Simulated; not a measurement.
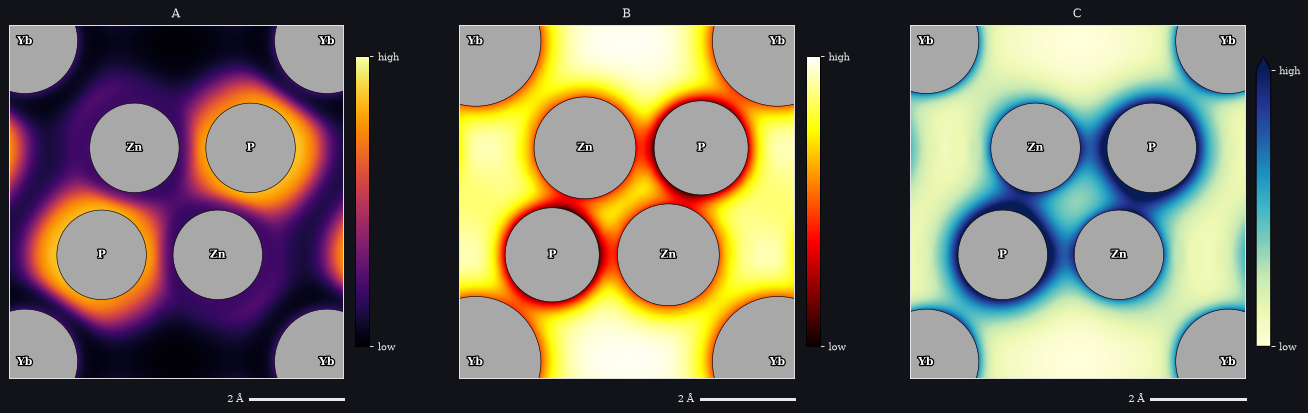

YbZn2P2: 3 fields on the (110) plane of the conventional cell, with unlabelled colour scales. Grey discs cover the atomic cores.

Space group P-3m1; a cell that goes back to a database of computed crystals (as listed there, or changed since), not necessarily the ambient phase; a generated structure, not necessarily the stable one; changed on purpose from its base cell (volume × 0.94, shape and atoms relaxed); computed pressure about 5 GPa in this cell; computed without spin polarisation; no Hubbard U on the f states and no spin–orbit coupling.

These are results of DFT PBE, scalar-relativistic, plane waves, PAW, not measurements.

```
CELL_PARAMETERS angstrom
3.96993 0.00000 0.00000
-1.98497 3.43806 0.00000
0.00000 0.00000 6.47547
ATOMIC_POSITIONS crystal
Yb 0.00000 0.00000 0.00000
Zn 0.66667 0.33333 0.36202
Zn 0.33333 0.66667 0.63798
P 0.66667 0.33333 0.74647
P 0.33333 0.66667 0.25353
```

> The panels show electron localisation function, electrostatic potential energy of an electron and valence pseudo-density in some order. Assign them.

Panel A: electron localisation function. Panel B: electrostatic potential energy of an electron (low next to the atoms, rising into the space between them). Panel C: valence pseudo-density. From the grid: Zn–P (2.40 Å): ρ is about 0.45 e/Å³ halfway; the ELF peaks at about 0.85 in the valence shell of P, 0.8 Å from its nucleus, and is about 0.55 at the midpoint. Yb–P (2.82 Å): the density is about 0.25 e/Å³ at the midpoint; the ELF peaks at about 0.85 in the valence shell of P, 0.9 Å from its nucleus, and is about 0.25 at the midpoint.

Timing: the PBE fixed-volume relaxation behind this (5 atoms in its input) took 91 s on one thread of Arm Neoverse V1, with a peak memory of 0.55 GiB. Launch command: `dft run input.yaml --threads 1 --pin off --max-ram 2560MiB --backend cpu --events-out ev --progress --plain --runs-dir out`. The host was shared, so the time is rough. The program was a development build.
